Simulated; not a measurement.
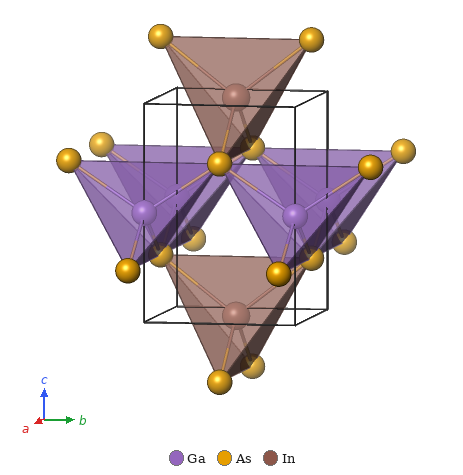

Shown here is a polyhedral view of the crystal, taken slightly off an axis. One unit cell is framed, with atoms on its boundary repeated. Some neighbours outside the box are added.

InGaAs2, a = 4.21 Å, b = 4.16 Å, c = 5.91 Å, α = 90.00°, β = 90.00°, γ = 90.00°.

Computed with an electronic-structure code, DFT, HSE06, plane waves, PAW. Settings: plane waves up to 420 eV, 4×4×4 k-mesh, Fermi-Dirac smearing of 0.02 eV, no spin polarisation.

### What is the electronic character?

A semiconductor at this level, with a gap of 0.53 eV, direct.

### What pressure does the calculation give for this cell?

The computed pressure is -0.6 GPa (stretched: it would shrink).

The cell started as a structure type filled with these elements by a generator (whether the compound takes this form wasn't checked). The cell was then strained or its atoms displaced on purpose. It was run through an electronic-structure code as a DFT input.

The HSE06 single point behind this (4 atoms in its input) needed 87 s on 4 threads (processor not recorded). The program was a development build.
